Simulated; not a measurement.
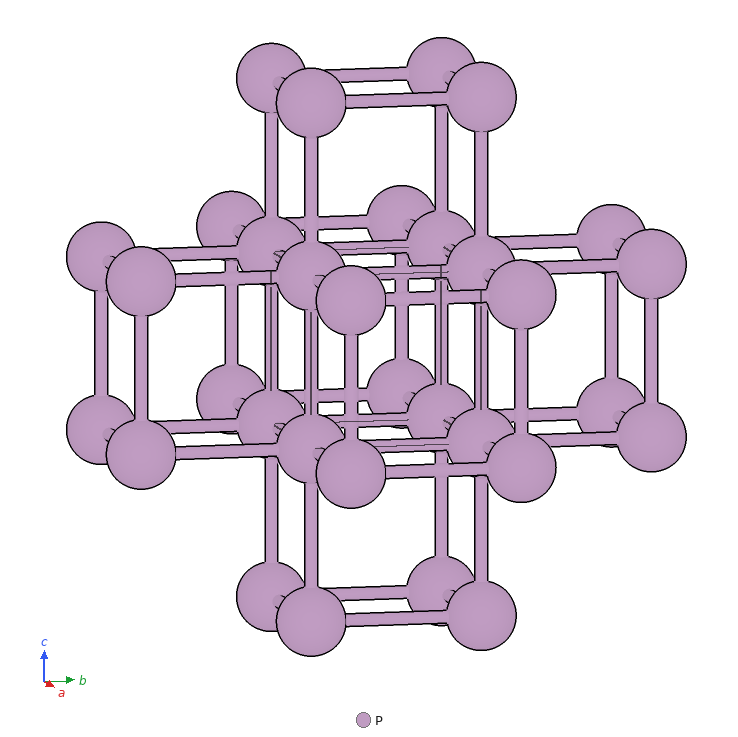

View slightly off an axis, drawn as a ball-and-stick model. The parallelepiped is the conventional unit cell. The first bonded neighbours in the surrounding cells are also shown.

P, simple cubic (α-Po type), space group Pm-3m (No. 221), a = 2.444 Å, b = 2.444 Å, c = 2.444 Å, α = 90.00°, β = 90.00°, γ = 90.00°. Provenance: a structure type filled with this element by a generator (whether the element takes this form wasn't checked). Earlier steps of the study may have refined or changed the cell and positions. A calculation with the program used it as input.

This one geometry was computed with an electronic-structure code (DFT, plane waves, PAW) at three levels of theory: r2SCAN, PBE and PBEsol.

> Which level gives the highest pressure at this volume, and what does that say about its equilibrium volume?

Highest: PBE (0.0 GPa), which points to the largest equilibrium volume. Lowest, with the smallest volume: PBEsol (-3.6 GPa). Levels within 0.5 GPa of each other can't be told apart.

> How does the band gap change with the level of theory?

All levels give a metal.

> Collect the results in a table.

| level | cutoff (eV) | k-mesh of the run's cell | gap (eV) | pressure (GPa) |
| --- | --- | --- | --- | --- |
| r2SCAN | 500 | 22×22×22 | metal | -1.3 |
| PBE | 420 | 22×22×22 | metal | 0.0 |
| PBEsol | 420 | 22×22×22 | metal | -3.6 |

Gaps are taken on the k-mesh, the band path or extra points of each run.

Wall-clock times: PBEsol single point, 8.3 s; PBE single point, 8.4 s; r2SCAN single point, 14 s. They ran on one thread of Arm Neoverse V2. Launch command: `dft run input.yaml --threads 1 --pin off --max-ram 2560MiB --backend cpu --events-out ev --progress --plain --runs-dir out`. Each time covers all that its run computed. The hosts were shared, so the times are rough. The program was a development build.
